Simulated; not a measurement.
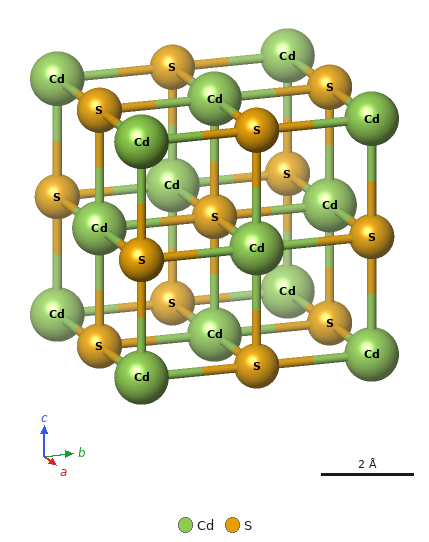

**Figure 1.** The structure as given in the input (ball-and-stick view of the cell 4 times as large as that of the calculation, set on its symmetry axes, seen slightly off an axis). Near neighbours in the crystal (not all of them lie inside the picture): Cd has 6 S at 2.67 Å; S has 6 Cd at 2.67 Å.

Band-structure calculation of CdS

- system: CdS (Fm-3m, 2 atoms in the cell)
- method: DFT, LDA, all-electron LAPW, scalar-relativistic, no spin polarisation

Input
```yaml
crystal:
  lattice:
    - [0.0, 2.6697820581, 2.6697820581]
    - [2.6697820581, 0.0, 2.6697820581]
    - [2.6697820581, 2.6697820581, 0.0]
  atoms:
    - { symbol: Cd, position: [0.0, 0.0, 0.0] }
    - { symbol: S, position: [0.5, 0.5, 0.5] }
kpoints:
  mp_grid: { grid: [9, 9, 9] }
  band_path:
    path:
      - [0.0, 0.0, 0.0]
      - [0.5, 0.0, 0.5]
      - [0.625, 0.25, 0.625]
      - [0.375, 0.375, 0.75]
      - [0.0, 0.0, 0.0]
      - [0.5, 0.5, 0.5]
      - [0.5, 0.25, 0.75]
      - [0.5, 0.0, 0.5]
    npoints: 14
scf:
  occupations: { method: fermi_dirac, width: 0.02 }
hamiltonian:
  xc: lda
  pseudopotentials: { kind: all_electron, lapw: { basis_error: 0.0005 } }
output:
  forces: true
  stress: true
  eigenvalues: true
  populations: true
  dos: { projected: true, de: 0.2, e_range: [-14, 8] }
```

Machine: 1 thread of Arm Neoverse V1, 24 GiB of memory available, shared host.

Launch command:
```bash
dft run input.yaml --threads 1 --pin off --max-ram 2048MiB --backend cpu --events-out ev --progress --plain --runs-dir out
```

Output
```
Cd: projections on atomic orbitals take those of the free atom 1s2 2s2 2p6 3s2 3p6 3d10 4s2 4p6 4d10 5s2, of charge +0.00 (hamiltonian.pseudopotentials.projection_atoms)
S: projections on atomic orbitals take those of the free atom 1s2 2s2 2p6 3s2 3p4, of charge +0.00 (hamiltonian.pseudopotentials.projection_atoms)
LAPW: plane waves up to 7.877 Å⁻¹, error target 5.0e-4 eV per atom; small_component_spin mean_spin; S in spheres of 1.169 Å, 14 of its electrons in bands, Dirac shells []; Cd in spheres of 1.501 Å, 20 of its electrons in bands, Dirac shells [] (how accurate: hamiltonian.pseudopotentials.lapw.basis_error, Limitations)
Engine: dft, aarch64-unknown-linux-gnu
Pseudopotentials: kind: all_electron
Pseudopotential: Cd, LAPW, valence charge 20, lapw/all_electron/scalar/gaussian/Cd, Koelling and Harmon's equation, gaussian nucleus
Pseudopotential: S, LAPW, valence charge 14, lapw/all_electron/scalar/gaussian/S, Koelling and Harmon's equation, gaussian nucleus
Functional definition: SPW92
  exchange = slater_x
  correlation = pw_c
Crystal: 2 atoms, lattice volume = 38.059 Å³
Basis set: ecut = 236.4259461893138 eV, 331 PW (Γ), exchange–correlation at level 2
Bands: 21, of which v1, the nominal top of the filled ones, is band 17 counted from 1 (16 counted from 0)
Symmetry: 48 space group operations
Space group: Fm-3m (ITA 225), of the structure as read, at distance tolerance 3.4e-5 Å
k-points: 35 of 729
Non-local potential: Cd, projectors of the file, none
Non-local potential: S, projectors of the file, none
Initial density: superposition of atomic densities (chi_scale 0.1, normalization cell, long waves kept (reshape's long-wave potential 0.00 eV rms))
Initial wavefunctions: plane waves of lowest kinetic energy (no species holds an atomic orbital)
Functional: x = slater, c = lda
iter 1 solved again at ethr=3.36e-3 eV; its pass at ethr=1.00e-1 eV (dr2=1.14e0 eV) is discarded
SCF iter   1: F=—  HF=-162930.865874 eV  |F-HF|=—  |Δ(HF+E_count)|=         —  Δρ=4.02e-2  dr2=1.14e0  ethr=3.36e-3  ⟨swp⟩=2.0  Hψ=4908  notcnv=0
preconditioner: auto → none  [insulator: Δε(μ)=1.018 eV  Ē_g=12.202 eV  σ=0.020 eV  W_gap=1.00  n_scr=14 (ndim 8)  ℏωp=25.5 eV  f_vac=0.000  D(μ)=0.00/eV (n_scr^D=0)  ε∞_Penn≈5.4]
iter 2 solved again at ethr=6.92e-5 eV; its pass at ethr=3.36e-3 eV (dr2=2.35e-2 eV) is discarded
SCF iter   2: F=—  HF=-162930.391597 eV  |F-HF|=—  |Δ(HF+E_count)|=   4.74e-1  Δρ=8.87e-3  dr2=2.36e-2  ethr=6.92e-5  ⟨swp⟩=2.0  Hψ=3986  notcnv=0
SCF iter   3: F=—  HF=-162930.331992 eV  |F-HF|=—  |Δ(HF+E_count)|=   5.96e-2  Δρ=4.92e-3  dr2=1.13e-2  ethr=6.92e-5  ⟨swp⟩=3.0  Hψ=2415  notcnv=0
SCF iter   4: F=—  HF=-162930.327540 eV  |F-HF|=—  |Δ(HF+E_count)|=   4.45e-3  Δρ=1.15e-3  dr2=4.93e-4  ethr=3.33e-5  ⟨swp⟩=2.0  Hψ=2273  notcnv=0
SCF iter   5: F=—  HF=-162930.327178 eV  |F-HF|=—  |Δ(HF+E_count)|=   3.62e-4  Δρ=2.20e-4  dr2=1.01e-5  ethr=1.45e-6  ⟨swp⟩=2.0  Hψ=2136  notcnv=0
SCF iter   6: F=—  HF=-162930.327174 eV  |F-HF|=—  |Δ(HF+E_count)|=   3.75e-6  Δρ=4.69e-5  dr2=1.04e-6  ethr=2.99e-8  ⟨swp⟩=2.0  Hψ=2136  notcnv=0
SCF iter   7: F=-162930.327174 eV  HF=-162930.327174 eV  |F-HF|=2.74e-9  |Δ(HF+E_count)|=   1.24e-7  Δρ=4.36e-6  dr2=6.45e-9  ethr=3.05e-9  ⟨swp⟩=2.0  Hψ=2136  notcnv=0
SCF 1 converged in 7 iterations: F = -162930.327174 eV  dr2 = 6.45e-9
NSCF: frozen V_eff on 99 k-points
SCF converged after 7 iterations
Free energy (F): -162930.327174 eV
Harris-Foulkes:  -162930.327174 eV  (|F-HF|=2.74e-9)
Internal energy: -162930.326917 eV  (E = F + TS)
E sigma→0 (E₀):  -162930.327046 eV
Entropy (-TS):   -0.000257 eV (-0.129 meV/atom)
Fermi energy:    11.880328 eV
--- Per-component energies (eV) ---
  E_band       = -1598.911716
  E_kinetic    = 170159.186239
  E_xc         = -4737.001063
  E_electrostatic = -328352.512093  (all electrons and nuclei)
  E_smearing   = -0.000257  (= −TS)
  E_closure    = 0.000000  (closes the sum)
  E_atoms      = -162923.050266  (free atoms, spherical and without spin; not in F)
  Σ components = -162930.327174   (vs F -162930.327174, Δ=0.00e0)
  Basis errors (estimates in eV, not in F): energy 1.7e-4 per atom: plane waves 1.6e-4 (8.8e-5 summed), levels above the bands 9.3e-193, relativity 1.5e-9, radial functions 1.4e-5, core shells 5.1e-8; eigenvalues (radial functions only) 1.1e-6; not estimated: angular momenta, meshes, grids; target (lapw.basis_error) 5.0e-4; muffin-tin radii S 1.169 Å, Cd 1.501 Å
--- Forces (eV/Å), atoms counted from 1 ---
  atom   1  Cd    -0.00000000    -0.00000000    -0.00000000
  atom   2  S      0.00000000    -0.00000000    -0.00000000
  max |Σ_I F_I| component: 3.11e-30 eV/Å
--- Stress (GPa, compression-positive) ---
        0.020913       0.000000      -0.000000
        0.000000       0.020913      -0.000000
       -0.000000      -0.000000       0.020913
  P = ⅓ Tr σ = 0.0209 GPa (0.209 kbar)
--- Band table (eV; the first three rows and the last of 35) ---
  k-point 0: bands = ["-191.8959", "-137.5917", "-137.5917", "-137.5917", "-89.6881", "-50.8524", "-50.8524", "-50.8524", "-1.5523", "3.9653", "3.9653", "3.9698", "3.9698", "3.9698", "10.8519", "10.8519", "10.8519", "12.8041", "20.9125", "20.9125", "20.9125"]
  k-point 1: bands = ["-191.8959", "-137.5917", "-137.5917", "-137.5917", "-89.6881", "-50.8527", "-50.8525", "-50.8525", "-1.4288", "3.9174", "3.9174", "3.9528", "3.9988", "3.9988", "9.8411", "10.9522", "10.9522", "13.7953", "19.8099", "20.7061", "20.7061"]
  k-point 2: bands = ["-191.8959", "-137.5917", "-137.5917", "-137.5917", "-89.6881", "-50.8535", "-50.8526", "-50.8526", "-1.0849", "3.7990", "3.7990", "3.8907", "4.0750", "4.0750", "8.3933", "11.2155", "11.2155", "15.0081", "18.7003", "19.4646", "19.4646"]
  k-point 34: bands = ["-191.8959", "-137.5917", "-137.5917", "-137.5917", "-89.6880", "-50.8543", "-50.8540", "-50.8534", "-0.3052", "3.7752", "3.9132", "3.9882", "4.3002", "4.8272", "7.7125", "8.4030", "9.0488", "15.1747", "18.2646", "19.0061", "20.0022"]
--- Löwdin populations: 2 sites ---
  site symbol       q [e]
     0     Cd     46.7440
     1      S     17.0629
  spilling = 0.003018 (of n_electrons = 64.000000)
```

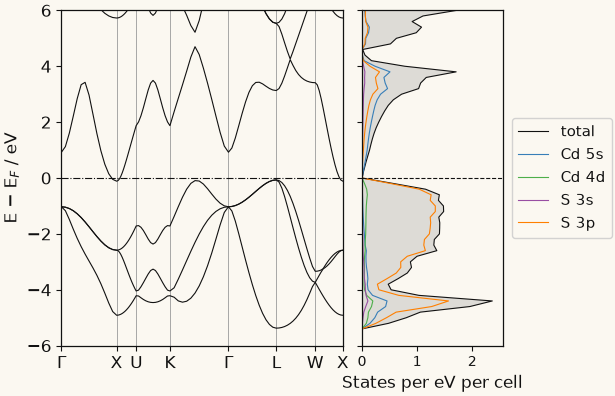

**Figure 2.** Band structure along Γ–X–U–K–Γ–L–W–X and density of states (projected on atomic shells), with energies from the Fermi level.

Key numbers

| quantity | value |
| --- | --- |
| outcome | converged |
| space group (tolerance 0.01 Å) | Fm-3m (225) |
| electrons in bands | 34 |
| free energy | −162930.3272 eV |
| Fermi energy | 11.880 eV |
| pressure | 0.02 GPa |
| largest force (length of the vector) | under 0.001 eV/Å |
| wall time | 13 s |
| peak memory | 0.3 GiB |
